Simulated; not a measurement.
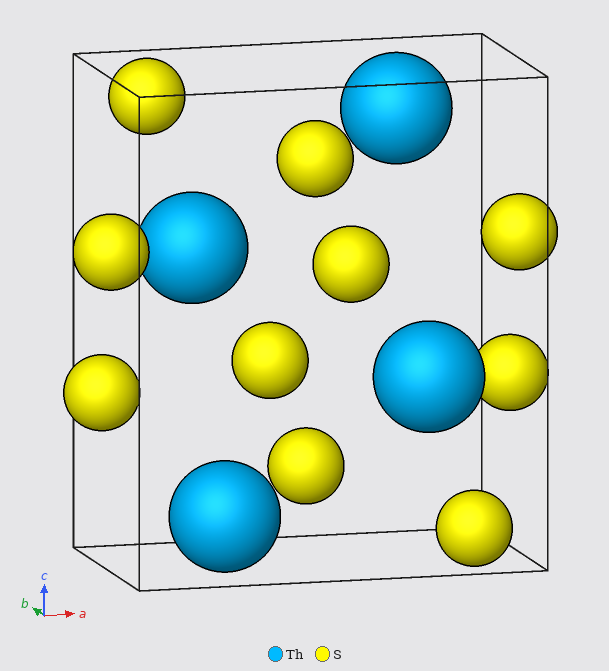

We look at a spheres-only model of the crystal slightly off an axis. Lines trace the edges of the conventional unit cell. Cell: a = 7.267 Å, b = 4.273 Å, c = 8.615 Å, α = 90.00°, β = 90.00°, γ = 90.00°.

Describe the arrangement of the atoms.

The material is ThS$_{2}$. The atoms follow space group Pnma (No. 62); the Bravais lattice is primitive orthorhombic. Cell content 4 Th, 8 S; Z = 4. The neighbours of Th are nine S at about 2.8 to 3.3 Å. S takes two kinds of site: 4c with four Th in a distorted tetrahedral arrangement at about 2.8 to 2.9 Å; 4c with five Th at about 2.9 to 3.3 Å.

The structure comes from a structure as deposited in the Crystallography Open Database. Earlier steps of the study may have refined or changed the cell and positions. An electronic-structure calculation with the program was run on it.

The run behind this (12 atoms in its input) took 23 s of wall time on one thread (processor not recorded). Launch command: `dft run input.yaml --threads 1 --pin off --max-ram 3072MiB --backend cpu --events-out ev --progress --plain --runs-dir out`. The program was a development build.
